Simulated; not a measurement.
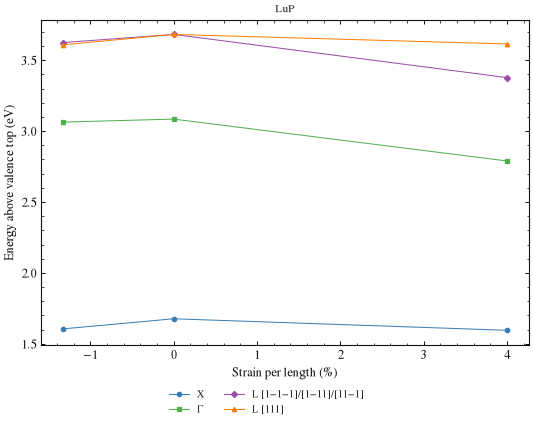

Lowest conduction level at each named k point, counted from the valence-band top at X.

System: zincblende LuP, space group F-43m, 2 atoms in the primitive cell, relaxed with r2SCAN; unstrained, cubic a = 6.137 Å. The cell is strained biaxially in the (111) plane; the length along [111] and the atoms are relaxed again with r2SCAN. Points keep the names of the unstrained cell; those that the strain makes unlike carry their directions on the cubic axes x, y, z. Level of theory: PBE, built-in PAW set, no spin polarisation, no spin-orbit coupling, 8×8×8 k mesh, 420 eV cutoff, Fermi-Dirac smearing of 0.02 eV.

### How does the strain split the L points of the conduction band?

Unstrained, the L points are equivalent. At +4 % the lowest conduction level is 3.38 eV at L [1−1−1]/[1−11]/[11−1] and 3.61 eV at L [111] above the valence top, a splitting of 0.24 eV, or 59 meV for each 1 % of strain on average.

### Which of these conduction levels is lowest, and does that change?

The lowest is the one at X, over the whole range, so among these points the gap stays direct.

The values:
| strain | X (eV) | Γ (eV) | L [1−1−1]/[1−11]/[11−1] (eV) | L [111] (eV) |
| --- | --- | --- | --- | --- |
| −1.33 % | 1.61 | 3.06 | 3.62 | 3.61 |
| 0 % | 1.68 | 3.08 | 3.68 | 3.68 |
| +4 % | 1.60 | 2.79 | 3.38 | 3.61 |

The strain splits the twofold valence top at X, and levels count from its highest part. Spin-orbit coupling is left out, which matters for Lu. LDA, GGA and most meta-GGA functionals understate gaps. Semilocal functionals put the filled 4f levels of Lu too high. The cell was built by a generator and needn't be a form met in nature.

Timing: 3 timed runs behind this (PBE single point; inputs of 2 atoms) needed 2.5 to 6.2 s of wall time each, on 2 to 4 threads (processor not recorded). The program was a development build.
